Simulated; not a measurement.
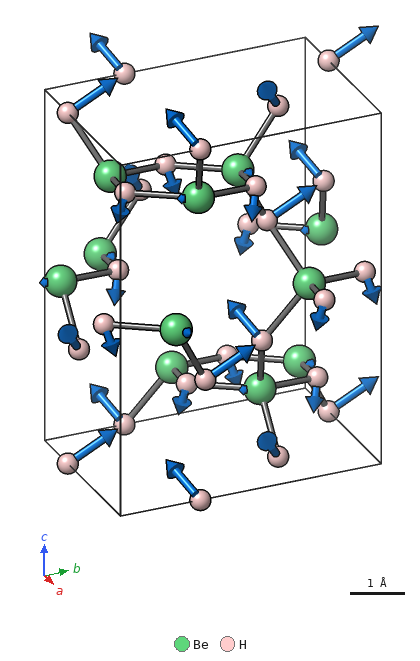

The lowest optical mode of a crystal of BeH₂ (a generated structure), space group R32 (No. 155), at the zone centre. The blue arrows give the relative displacements of the atoms. Style: ball-and-stick. Shown: the conventional cell (3 times the calculation's cell), slightly off an axis. Lengths and directions refer to the drawn axes.

Computed with DFT PBE, scalar-relativistic, plane waves, PAW. (plane-wave cutoff 420 eV; k-point mesh 6 × 6 × 6; occupations fixed; no spin polarisation)

Frequencies are those without the non-analytic (LO–TO) term.

Is the structure stable against all modes at this point?

No. This is the A₂ mode at 86i cm⁻¹, the lowest optical level, infrared-active by symmetry. The Be–H bond lengths don't change to first order, so for these it is a bending, tilting or sliding motion; the kinetic energy is shared as H 83 %, Be 17 %. The frequency is imaginary, so the structure is unstable against this distortion. Freezing in the drawn pattern lowers the space group from R32 to R3 (No. 146). Its infrared intensity is 0.15 (D/Å)²/amu.

Timing: the PBE phonon run behind this needed 4.5 min of wall time on one thread of Arm Neoverse V2, with a peak memory of 0.73 GiB. Launch command: `dft run input.yaml --threads 1 --pin off --max-ram 2560MiB --backend cpu --events-out ev --progress --plain --runs-dir out`. The host was shared, and the program was a development build.
